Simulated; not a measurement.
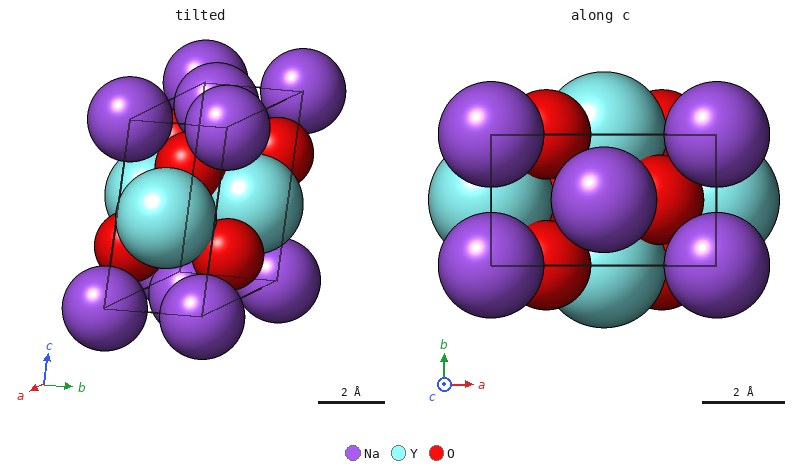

This space-filling model is shown slightly off an axis and along the c axis. Lines trace the edges of the conventional unit cell.

NaYO2, space group C2/m (No. 12), a = 5.894 Å, b = 3.216 Å, c = 5.837 Å, α = 90.00°, β = 109.67°, γ = 90.00°. Source of the structure: a structure type filled with these elements by a generator (whether the compound takes this form wasn't checked). The cell was then strained or its atoms displaced on purpose. It was the input of a calculation with the program.

This one geometry was computed with an electronic-structure code (DFT, plane waves, PAW) at three levels of theory: HSE06, PBE and r2SCAN. It was relaxed with r2SCAN and then strained.

> Which level gives the highest pressure at this volume, and what does that say about its equilibrium volume?

Highest: PBE (9.4 GPa), which points to the largest equilibrium volume. Lowest, with the smallest volume: HSE06 (6.4 GPa). Levels within 0.5 GPa of each other can't be told apart.

> How does the band gap change with the level of theory?

PBE: a gap of 4.27 eV, indirect; r2SCAN: a gap of 4.82 eV, indirect; HSE06: a gap of 5.88 eV, indirect.

> Collect the results in a table.

| level | cutoff (eV) | k-mesh of the run's cell | gap (eV) | pressure (GPa) |
| --- | --- | --- | --- | --- |
| HSE06 | 420 | 6×6×6 | 5.88 | 6.4 |
| PBE | 420 | 8×8×8 | 4.27 | 9.4 |
| r2SCAN | 500 | 8×8×8 | 4.82 | 7.0 |

Gaps are taken on the k-mesh, the band path or extra points of each run.

Wall time of the runs with 4 atoms in the input: PBE single point, 2.5 s; r2SCAN single point, 7.2 s; HSE06 single point, 87 s. They ran on 4 threads (processor not recorded). The times give a sense of scale, and aren't a controlled comparison. The program was a development build.
